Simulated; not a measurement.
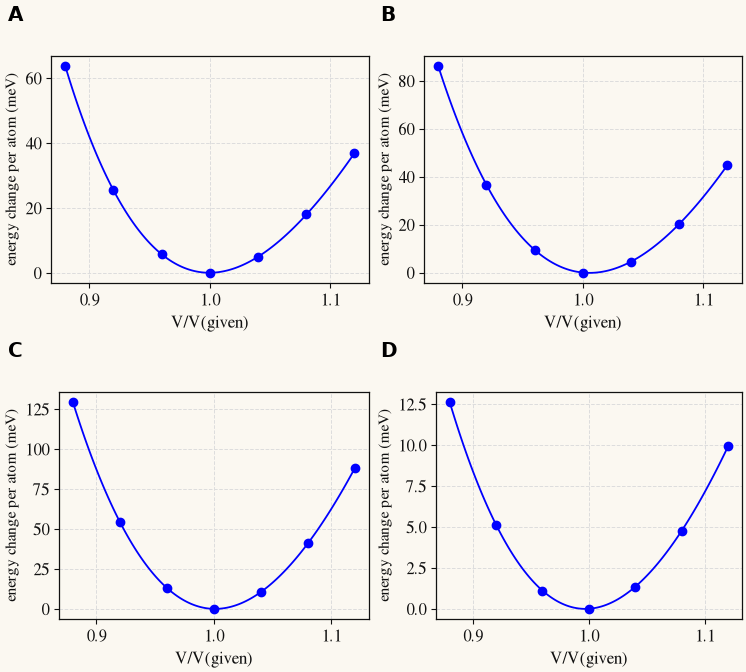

Each panel shows the energy change per atom against V/V(given) for one of these solids: C, P6/mmm (No. 191), 13.0 Å³/atom; Cd, P6/mmm (No. 191), 22.4 Å³/atom; Li, Pm-3m (No. 221), 21.1 Å³/atom; Sn, Im-3m (No. 229), 26.8 Å³/atom.

How it was computed, with an electronic-structure code: plane-wave DFT, scalar-relativistic PAW made under PBE with cores redone for the functional, no dispersion; the given relaxed cell is scaled uniformly, energy at zero smearing counts from the unscaled cell, pressure at the given Fermi-Dirac smearing is positive in compression. Level: r2SCAN, no spin polarisation.

Q: Match the panels to the solids.

A: A is Cd (energy change per atom from 0.00 meV to 63.76 meV, V0 22.36 Å³/atom, B0 47.5 GPa); B is Sn (energy change per atom from 0.00 meV to 86.25 meV, V0 26.99 Å³/atom, B0 50.8 GPa); C is C (energy change per atom from 0 meV to 130 meV, V0 13.05 Å³/atom, B0 181 GPa); D is Li (energy change per atom from 0.00 meV to 12.64 meV, V0 21.07 Å³/atom, B0 11.7 GPa).

Cost: 28 timed runs behind this (r2SCAN equation of state) needed 1.7 to 34 s of wall time each (median 8.4 s), on one thread of Intel Xeon Platinum 8259CL (Skylake/Cascade Lake). The hosts were shared, so the times are rough. The program was a development build.
